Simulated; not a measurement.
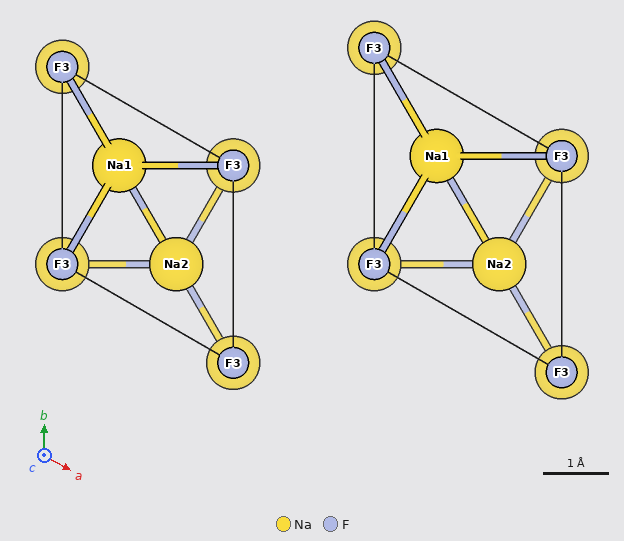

Two geometries of a crystal of Na2F (built on the 3R molybdenite_160 type) (coarse preliminary run), drawn at one scale. One is the start of a relaxation, the other its converged end. A ball-and-stick model of the conventional cell (3 times the calculation's cell), seen along the c axis. Lengths and directions refer to the drawn axes.

The calculation used DFT PBE, scalar-relativistic, plane waves, PAW. Set-up: plane-wave cutoff 420 eV; k-point mesh 6 × 6 × 6; occupations gaussian; smearing width 0.1 eV; no spin polarisation; cell and atoms relaxed; force threshold 0.04 eV/Å; at most 70 steps.

> Which geometry has the lower energy?

The right one is the relaxed one. Case: 3R molybdenite type (R3m, No. 160). Na2 moves most relative to the cell: 0.059 Å along −c. By element the largest moves are Na 0.059 Å, F 0.002 Å. The drawn cell changes as follows: a = b 3.072 → 3.368 Å (+9.6 %), c 17.840 → 18.241 Å (+2.2 %); the volume changes by +22.9 %. Some distances before and after: Na1–Na1 3.072 → 3.368 Å, Na1–F3 2.296 → 2.417 Å, Na2–F3 2.296 → 2.414 Å, Na1–Na2 2.917 → 2.866 Å. Among the angles between lasting bonds that change: Na1–F3–Na2 78.9° → 72.8°, F3–Na2–F3 84.0° → 88.5°, Na1–F3–Na1 84.0° → 88.3°. The space group stays R3m (No. 160). The energy falls by 0.221 eV per cell of the calculation in 6 accepted moves (8 points after the start). Largest force component: 0.066 eV/Å at the start, 0.0016 eV/Å at the end. The pressure goes from 6.03 to 0.05 GPa. The SCF was repeated twice at an unchanged geometry on a basis and grid sized afresh for the cell, which shifted the energy by 39.4 meV per cell of the calculation at most.

Limits of the set-up: without a dispersion correction the spacing of layers or molecules that only dispersion holds together is unreliable.

The PBE cell relaxation behind this (3 atoms in its input) needed 18 s of wall time on one thread of Intel Xeon Platinum 8488C (Sapphire Rapids), with a peak memory of 0.37 GiB. Launch command: `dft run input.yaml --threads 1 --pin off --max-ram 2560MiB --backend cpu --events-out ev --progress --plain --runs-dir out`. The host was shared with other jobs. The program was a development build.
